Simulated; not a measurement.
## What a change does: single-point calculation on ZnO

System: ZnO (P6₃mc, 4 atoms in the cell).
Method of the first run: DFT, r2SCAN, plane waves, PAW, no spin polarisation.

The structure was built on a prototype by a generator. The geometry comes from this level: r2SCAN. Text and figures count atoms from 1; the logs count them from 0 in places.

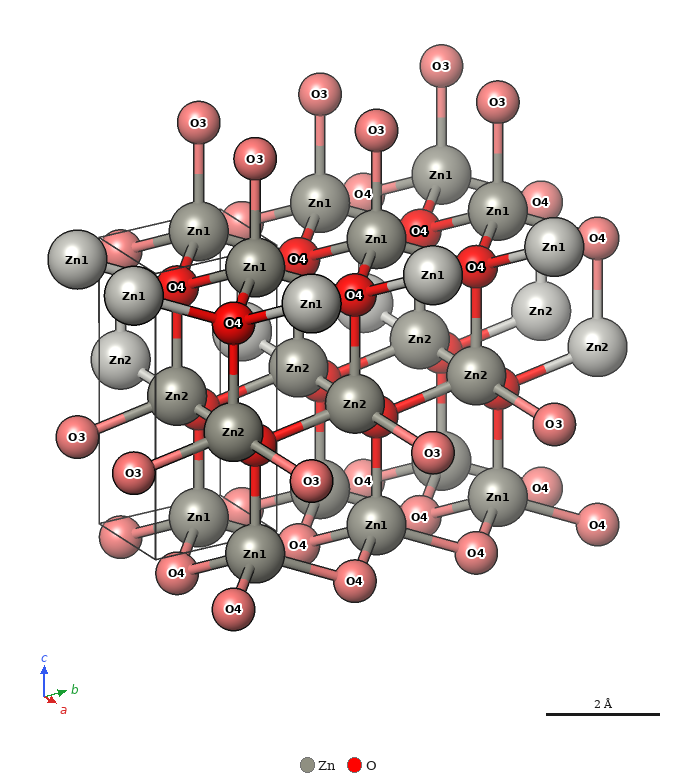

**Figure 1.** The structure as given in the input (ball-and-stick view of the cell of the calculation, repeated 2 × 3 × 1, seen slightly off an axis; neighbours outside the cell are drawn fainter; atoms are numbered from 1 in the order of the input).

## Input, the first run
```yaml
crystal:
  lattice:
    - [3.2353408614, 0.0, 0.0]
    - [-1.6176704307, 2.8018873759, 0.0]
    - [0.0, 0.0, 5.2109518227]
  atoms:
    - { symbol: Zn, position: [0.3333333333, 0.6666666667, -0.0023477534] }
    - { symbol: Zn, position: [0.6666666667, 0.3333333333, 0.4976522466] }
    - { symbol: O, position: [0.3333333333, 0.6666666667, 0.3773477534] }
    - { symbol: O, position: [0.6666666667, 0.3333333333, 0.8773477534] }
kpoints:
  mp_grid: { grid: [9, 9, 4] }
hamiltonian:
  xc: r2scan
scf:
  occupations: { method: fixed }
  n_extra_bands: 5
output:
  forces: true
  stress: true
  eigenvalues: true
```

Launched with:
```bash
dft run input.yaml --threads 2 --pin off --max-ram 3686MiB --backend cpu --events-out ev --progress --plain --runs-dir out
```

Hardware: 2 threads of Intel Xeon (Sapphire Rapids), 192 GiB of memory available, shared host.

## Output, shortened to warnings, some set-up lines, iterations and results (the first run)
```
Basis set: ecut = 500 eV, 1165 PW (Γ), exchange–correlation on 96×96×160 points (64 copies of the dense FFT grid, shifted against one another)
Symmetry: 12 space group operations
k-points: 36 of 324 (time reversal used)
Initial density: superposition of atomic densities (neutral atoms: chi_scale 0, normalization atom), corrected by the library's trained network
[...]
SCF iter   1: F=—  HF=-7789.831887 eV  |F-HF|=—  |Δ(HF+E_count)|=         —  Δρ=2.03e-2  dr2=9.47e-2  dr2_τ=1.00e-1  ethr=1.77e-3  ⟨swp⟩=4.8  Hψ=3205  notcnv=0  defer=100
SCF iter   2: F=—  HF=-7789.856356 eV  |F-HF|=—  |Δ(HF+E_count)|=   2.45e-2  Δρ=4.90e-3  dr2=9.22e-3  dr2_τ=6.77e-4  ethr=2.63e-4  ⟨swp⟩=2.2  Hψ=1786  notcnv=0  defer=98
SCF iter   3: F=—  HF=-7789.853768 eV  |F-HF|=—  |Δ(HF+E_count)|=   2.59e-3  Δρ=4.75e-3  dr2=5.30e-3  dr2_τ=2.14e-4  ethr=2.56e-5  ⟨swp⟩=2.0  Hψ=1442  notcnv=0  defer=106
SCF iter   4: F=—  HF=-7789.852609 eV  |F-HF|=—  |Δ(HF+E_count)|=   1.16e-3  Δρ=5.39e-4  dr2=1.10e-4  dr2_τ=2.75e-5  ethr=1.47e-5  ⟨swp⟩=3.0  Hψ=1423  notcnv=0  defer=106
SCF iter   5: F=—  HF=-7789.852680 eV  |F-HF|=—  |Δ(HF+E_count)|=   7.10e-5  Δρ=2.88e-4  dr2=2.23e-5  dr2_τ=1.98e-6  ethr=3.06e-7  ⟨swp⟩=2.5  Hψ=1487  notcnv=0  defer=72
SCF iter   6: F=—  HF=-7789.852702 eV  |F-HF|=—  |Δ(HF+E_count)|=   2.12e-5  Δρ=4.53e-5  dr2=1.20e-6  dr2_τ=2.01e-8  ethr=6.20e-8  ⟨swp⟩=2.0  Hψ=1260  notcnv=0  defer=36
SCF iter   7: F=—  HF=-7789.852702 eV  |F-HF|=—  |Δ(HF+E_count)|=   3.85e-7  Δρ=1.65e-5  dr2=1.09e-7  dr2_τ=7.78e-9  ethr=3.33e-9  ⟨swp⟩=2.1  Hψ=1380  notcnv=0  defer=36
SCF iter   8: F=-7789.852702 eV  HF=-7789.852702 eV  |F-HF|=3.91e-8  |Δ(HF+E_count)|=   2.14e-8  Δρ=1.07e-5  dr2=5.24e-8  dr2_τ=4.05e-9  ethr=2.78e-10  ⟨swp⟩=8.9  Hψ=4224  …
SCF 1 converged in 8 iterations: F = -7789.852702 eV  dr2 = 5.24e-8
SCF converged after 8 iterations
Free energy (F): -7789.852702 eV
Harris-Foulkes:  -7789.852702 eV  (|F-HF|=3.91e-8)
Internal energy: -7789.852702 eV  (E = F + TS)
E sigma→0 (E₀):  -7789.852702 eV
Fermi energy:    6.969169 eV
--- Per-component energies (eV) ---
  E_band       = 49.661694
  E_kinetic    = 612.819636
  E_local      = -4005.946212  (includes V_loc(G=0)·N_el)
  E_nonlocal   = 1342.605553
  E_hartree    = 1653.196540
  E_xc         = -392.762114
  E_vxc        = -315.764403  (∫ρ·V_xc dr)
  E_paw        = -4029.074563  (= ΣΔE_a)
  E_vpaw       = -909.586636  (= ΣTr[D̂ρ^β])
  E_aug_tail   = 0.001863  (compensation charges beyond the density's cutoff)
  E_vtau       = 19.147008  (kinetic-family band-sum trace: ∫τ·v_τ [+ j·A + Jᵃ·Aᵃ] dr)
  E_ewald      = -2970.264286
  E_core_change = -0.429119  (= ΣΔE_core)
  E_smearing   = -0.000000  (= −TS)
  E_closure    = 0.000000  (closes the sum)
  Σ components = -7789.852702   (vs F -7789.852702, Δ=0.00e0)
--- Forces (eV/Å), atoms counted from 1 ---
  atom   1  Zn     0.00000000     0.00000000     0.00090446
  atom   2  Zn     0.00000000    -0.00000000     0.00090446
  atom   3  O      0.00000000    -0.00000000    -0.00099842
  atom   4  O      0.00000000     0.00000000    -0.00099842
  max |Σ_I F_I| component: 1.88e-4 eV/Å
--- Stress (GPa, compression-positive) ---
       -0.001710       0.000000       0.000000
        0.000000      -0.001710      -0.000000
        0.000000      -0.000000      -0.001830
  P = ⅓ Tr σ = -0.0017 GPa (-0.017 kbar)
```

The input of the second run differs as follows (lines with − go, lines with + come):
```diff
-    - [3.2353408614, 0.0, 0.0]
-    - [-1.6176704307, 2.8018873759, 0.0]
-    - [0.0, 0.0, 5.2109518227]
+    - [3.2987950272, 0.0, 0.0]
+    - [-1.6493975136, 2.8568402954, 0.0]
+    - [0.0, 0.0, 5.3131532955]
```

How does the second run compare with the first run?

With the same functional and potentials, the second run lies 17.9 meV per atom higher. The gap on the mesh goes from 1.24 to 1.15 eV. The pressure goes from 0.00 to −7.70 GPa. The volume per atom goes from 11.81 to 12.52 Å³. The cell is scaled evenly with the atoms at fixed fractional positions, so −ΔP/Δ ln V estimates the bulk modulus midway between the two volumes: about 130 GPa. The number of SCF iterations is the same. The plane waves at Γ go from 1165 to 1243.

## Output, shortened to warnings, some set-up lines, iterations and results (the second run)
```
Basis set: ecut = 500 eV, 1243 PW (Γ), exchange–correlation on 100×100×160 points (64 copies of the dense FFT grid, shifted against one another)
Symmetry: 12 space group operations
k-points: 36 of 324 (time reversal used)
Initial density: superposition of atomic densities (neutral atoms: chi_scale 0, normalization atom), corrected by the library's trained network
[...]
SCF iter   1: F=—  HF=-7789.766592 eV  |F-HF|=—  |Δ(HF+E_count)|=         —  Δρ=1.96e-2  dr2=9.38e-2  dr2_τ=8.61e-2  ethr=1.77e-3  ⟨swp⟩=4.9  Hψ=3232  notcnv=0  defer=102
SCF iter   2: F=—  HF=-7789.784469 eV  |F-HF|=—  |Δ(HF+E_count)|=   1.79e-2  Δρ=4.69e-3  dr2=8.75e-3  dr2_τ=6.72e-4  ethr=2.60e-4  ⟨swp⟩=2.3  Hψ=1788  notcnv=0  defer=107
SCF iter   3: F=—  HF=-7789.781985 eV  |F-HF|=—  |Δ(HF+E_count)|=   2.48e-3  Δρ=4.59e-3  dr2=5.14e-3  dr2_τ=2.11e-4  ethr=2.43e-5  ⟨swp⟩=2.1  Hψ=1445  notcnv=0  defer=106
SCF iter   4: F=—  HF=-7789.780873 eV  |F-HF|=—  |Δ(HF+E_count)|=   1.11e-3  Δρ=4.93e-4  dr2=1.16e-4  dr2_τ=3.25e-5  ethr=1.43e-5  ⟨swp⟩=3.0  Hψ=1405  notcnv=0  defer=108
SCF iter   5: F=—  HF=-7789.780936 eV  |F-HF|=—  |Δ(HF+E_count)|=   6.26e-5  Δρ=2.92e-4  dr2=2.33e-5  dr2_τ=2.34e-6  ethr=3.22e-7  ⟨swp⟩=2.7  Hψ=1526  notcnv=0  defer=81
SCF iter   6: F=—  HF=-7789.780961 eV  |F-HF|=—  |Δ(HF+E_count)|=   2.54e-5  Δρ=6.48e-5  dr2=2.90e-6  dr2_τ=8.75e-8  ethr=6.46e-8  ⟨swp⟩=2.5  Hψ=1487  notcnv=0  defer=36
SCF iter   7: F=—  HF=-7789.780961 eV  |F-HF|=—  |Δ(HF+E_count)|=   1.32e-7  Δρ=1.73e-5  dr2=1.12e-7  dr2_τ=1.12e-8  ethr=8.05e-9  ⟨swp⟩=2.3  Hψ=1315  notcnv=0  defer=36
SCF iter   8: F=-7789.780961 eV  HF=-7789.780961 eV  |F-HF|=3.24e-8  |Δ(HF+E_count)|=   3.99e-8  Δρ=8.89e-6  dr2=4.42e-8  dr2_τ=2.84e-9  ethr=2.78e-10  ⟨swp⟩=9.1  Hψ=4292  …
SCF 1 converged in 8 iterations: F = -7789.780961 eV  dr2 = 4.42e-8
SCF converged after 8 iterations
Free energy (F): -7789.780961 eV
Harris-Foulkes:  -7789.780961 eV  (|F-HF|=3.24e-8)
Internal energy: -7789.780961 eV  (E = F + TS)
E sigma→0 (E₀):  -7789.780961 eV
Fermi energy:    6.111905 eV
--- Per-component energies (eV) ---
  E_band       = 25.495516
  E_kinetic    = 609.604530
  E_local      = -4093.579879  (includes V_loc(G=0)·N_el)
  E_nonlocal   = 1342.312407
  E_hartree    = 1686.197548
  E_xc         = -391.416497
  E_vxc        = -313.981545  (∫ρ·V_xc dr)
  E_paw        = -4029.342303  (= ΣΔE_a)
  E_vpaw       = -910.385653  (= ΣTr[D̂ρ^β])
  E_aug_tail   = 0.001944  (compensation charges beyond the density's cutoff)
  E_vtau       = 19.136836  (kinetic-family band-sum trace: ∫τ·v_τ [+ j·A + Jᵃ·Aᵃ] dr)
  E_ewald      = -2913.129593
  E_core_change = -0.429119  (= ΣΔE_core)
  E_smearing   = -0.000000  (= −TS)
  E_closure    = -0.000000  (closes the sum)
  Σ components = -7789.780961   (vs F -7789.780961, Δ=0.00e0)
--- Forces (eV/Å), atoms counted from 1 ---
  atom   1  Zn     0.00000000    -0.00000000    -0.00003409
  atom   2  Zn     0.00000000     0.00000000    -0.00003409
  atom   3  O      0.00000000     0.00000000    -0.00005087
  atom   4  O      0.00000000    -0.00000000    -0.00005087
  max |Σ_I F_I| component: 1.70e-4 eV/Å
--- Stress (GPa, compression-positive) ---
       -7.728628       0.000000      -0.000000
        0.000000      -7.728628       0.000000
       -0.000000       0.000000      -7.628083
  P = ⅓ Tr σ = -7.6951 GPa (-76.951 kbar)
```

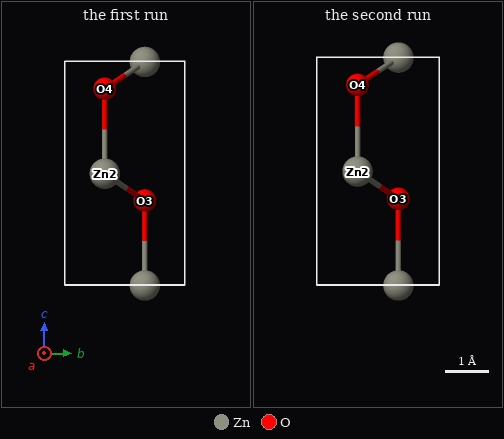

**Figure 2.** The two input geometries at one scale (ball-and-stick view of the cell of the calculation, along the a axis). The atoms keep their places relative to the cell (all moves are under 0.005 Å). The drawn cell changes as follows: a = b 3.235 → 3.299 Å (+2.0 %), c 5.211 → 5.313 Å (+2.0 %); the volume changes by +6.0 %. Among the contacts that change: O–Zn 1.979 → 2.017 Å.

## The two runs side by side

| quantity | the first run | the second run |
| --- | --- | --- |
| outcome | converged | converged |
| free energy per atom (eV) | −1947.4632 | −1947.4452 |
| gap on the mesh (eV) | 1.24 | 1.15 |
| pressure (GPa) | 0.00 | −7.70 |
| volume per atom (Å³) | 11.81 | 12.52 |
| largest force (eV/Å) | 0.001 | 0.000 |
| SCF iterations | 8 | 8 |
| irreducible k-points | 36 | 36 |
| plane waves at Γ | 1165 | 1243 |
| wall time (shared host) | 5 s | 4.7 s |

For the second run: The cell is under a tension of 7.7 GPa at this level, so it is not at its volume of zero pressure.
